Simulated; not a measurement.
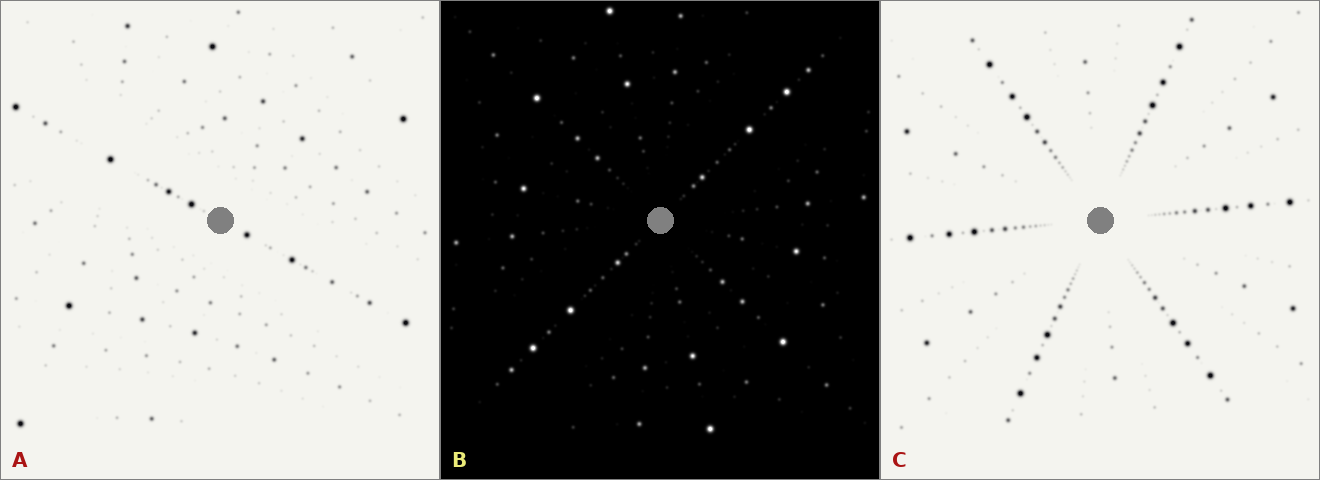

Simulated back-reflection Laue patterns (white X-rays, 0.45 to 2.2 Å, flat plate covering ±45° about the beam, kinematic intensities, seen from the source). Crystal: Co, space group P6_3/mmc (No. 194), a = 2.53 Å, c = 4.09 Å (hexagonal axes). Structure: the geometry relaxed with DFT, BLYP, plane waves (420 eV) with PAW, scalar-relativistic; the starting structure was generated, so it need not be a known form of this composition.

The directions [001], [210], [211] point towards the source, in some order. Which is which?

Answer. A: [211], symmetry m (one mirror line). B: [210], symmetry 2mm (a twofold axis with two mirror lines). C: [001], symmetry 6mm (a sixfold axis with mirror lines). The Laue class is 6/mmm.

Time and hardware: the BLYP relaxation behind this (2 atoms in its input) took 18 min on 2 threads of Intel Xeon Platinum 8488C (Sapphire Rapids). The host was shared, so the time is rough. The program was a development build.
